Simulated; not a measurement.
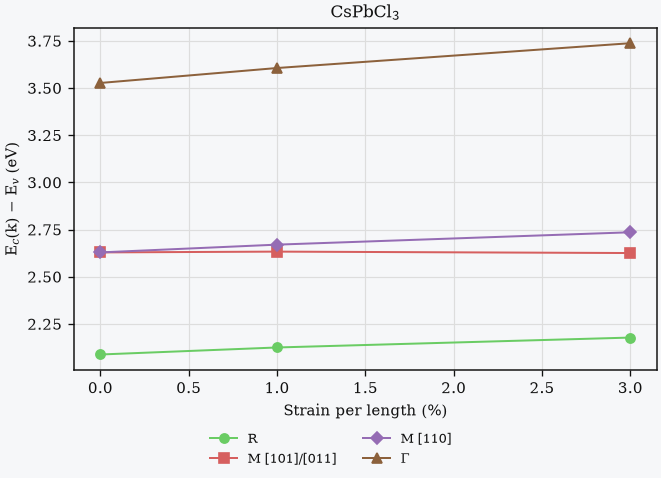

Lowest conduction level at each named k point, counted from the valence-band top at R.

System: cubic perovskite-type CsPbCl3, space group Pm-3m, 5 atoms in the cell, relaxed with r2SCAN; unstrained, cubic a = 5.677 Å. The cell is strained biaxially in the xy plane; the length along z is relaxed again with r2SCAN. Points keep the names of the unstrained cell; those that the strain makes unlike carry their directions on the cubic axes x, y, z. Computed with an electronic-structure code: PBE, built-in PAW set, no spin polarisation, no spin-orbit coupling, 4×4×4 k mesh, 420 eV cutoff.

> How does the strain split the M points of the conduction band?

Unstrained, the M points are equivalent. At +3 % the lowest conduction level is 2.63 eV at M [101]/[011] and 2.74 eV at M [110] above the valence top, a splitting of 0.11 eV, or 37 meV for each 1 % of strain on average.

> Which of these conduction levels is lowest, and does that change?

The lowest is the one at R, over the whole range, so among these points the gap stays direct.

The values:
```
strain  R (eV)  M [101]/[011] (eV)  M [110] (eV)  Γ (eV)
   0 %    2.09                2.63          2.63    3.53
  +1 %    2.13                2.63          2.67    3.61
  +3 %    2.18                2.63          2.74    3.74
```

Spin-orbit coupling is left out, which matters for Pb. The cell was built by a generator and needn't be a form met in nature. CsPbCl3 is cubic only at high temperature; at room temperature it is distorted.

Run times: 3 timed runs behind this (PBE single point; inputs of 5 atoms) needed 1.9 to 2.4 s of wall time each, on 2 threads of Intel Xeon 6975P-C (Granite Rapids). Launch command: `dft run input.yaml --threads 2 --pin off --max-ram 2211MiB --backend cpu --events-out ev --progress --plain --runs-dir out`. The hosts were shared, and the program was a development build.
